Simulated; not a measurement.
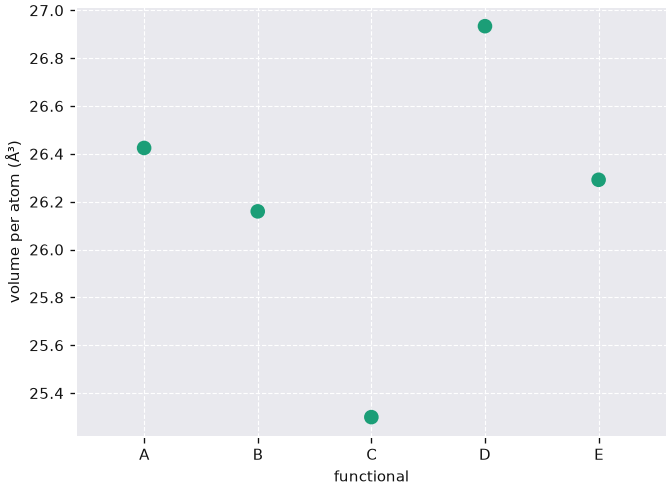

The picture above shows the volume per atom by functional for MgSe. The labels are replaced by letters. In alphabetical order the cases are: HSE06; LDA; PBE; PBEsol; r2SCAN.

How it was computed, with an electronic-structure code: relaxed lattice of one prototype by several density functionals, zero stress, symmetry kept, spin-unpolarised plane waves.

- prototype: zincblende
- atoms in cell: 2
- periodic directions: 3

### Which letter stands for which functional?

A: HSE06 (26.4 Å³); B: PBEsol (26.2 Å³); C: LDA (25.3 Å³); D: PBE (26.9 Å³); E: r2SCAN (26.3 Å³).

Run times: 5 timed runs behind this (inputs of 2 atoms) took 3.4 to 26 s of wall time each (median 6.4 s), on 2 threads of Intel Xeon Platinum 8375C (Ice Lake). The hosts were shared, and the program was a development build.
